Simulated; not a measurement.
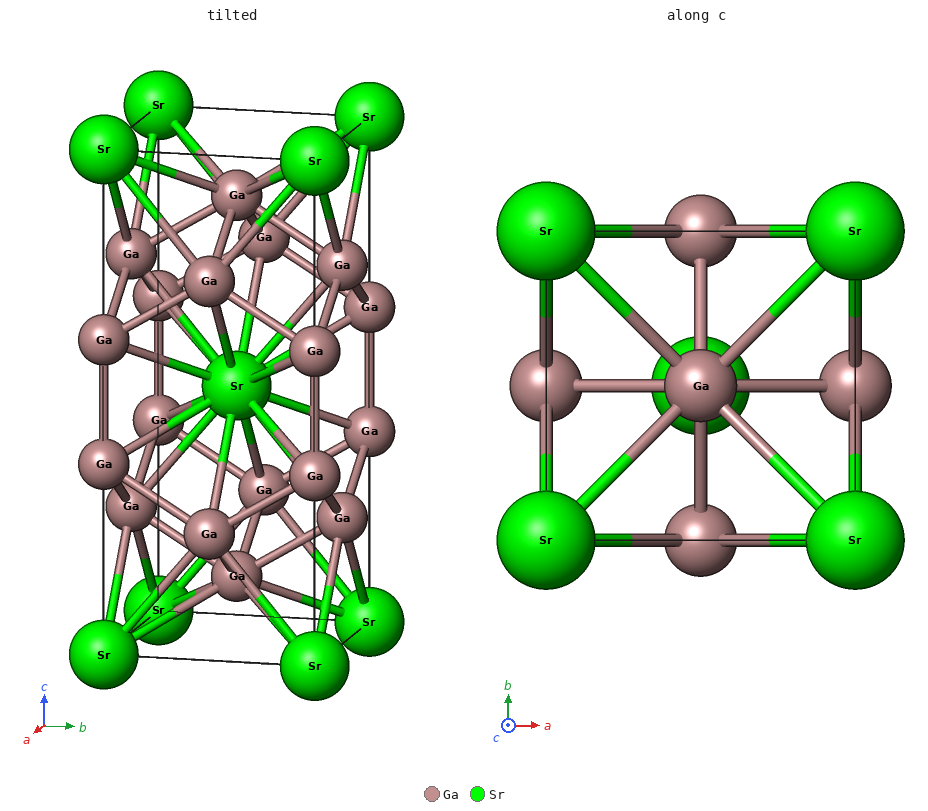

A ball-and-stick rendering, viewed slightly off an axis and along the c axis. The outline marks the conventional unit cell. Cell: a = 4.53 Å, b = 4.53 Å, c = 10.74 Å, α = 90.00°, β = 90.00°, γ = 90.00°.

Provenance: a generated cell, made by putting these elements into a known structure type (the compound may or may not exist in this form); not relaxed. The program was used for an electronic-structure calculation on it.

Question: Summary of the structure:

Answer: The material is SrGa$_{4}$. It is body-centred tetragonal, space group I4/mmm (No. 139). In the cell are 2 Sr, 8 Ga, which makes 2 formula units. Sr is surrounded by 16 Ga at about 3.5 Å. Ga takes two kinds of site: 4d with four Ga and four Sr (about 2.6 Å to Ga, 3.5 Å to Sr); 4e with five Ga and four Sr (about 2.6 Å to Ga, 3.5 Å to Sr). The bonds build a three-dimensional framework.

Calculation details: DFT, PAW plane waves, PBE, spin-orbit; a kinetic-energy cutoff of 420 eV, k-points about 0.25 Å⁻¹ apart, Fermi-Dirac smearing of 0.029 eV, no moments seeded, so the run stays non-magnetic, spinor wavefunctions.

Question: How large a gap does the method give, if there is one?

Answer: No gap: in this calculation bands cross the Fermi level.

Question: State the Bader charges by element.

Answer: Sr +1.33 e; Ga -0.41 to -0.25 e.

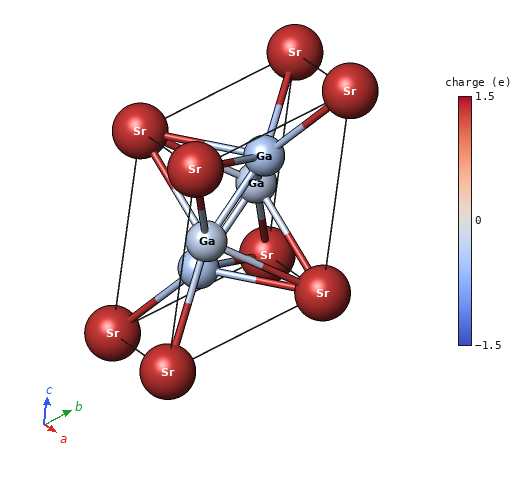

The atoms coloured by those charges. The run's cell of 5 atoms is drawn, so axes and origin can differ from the first picture.

Question: Can this geometry be taken as optimised?

Answer: No. The largest force is 0.40 eV/Å, on Ga. The pressure is -0.1 GPa, close to zero. The stress isn't hydrostatic: its largest component is 0.7 GPa in size.

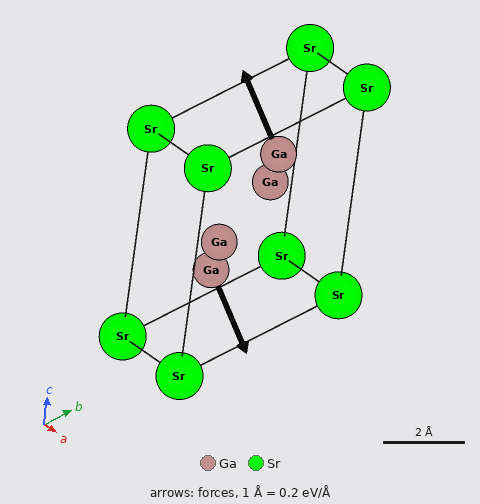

The forces as arrows. The run's cell of 5 atoms is drawn, so axes and origin can differ from the first picture.

Timing: the run behind this (5 atoms in its input) took 8.2 min of wall time on 2 threads (processor not recorded). The program was a development build.
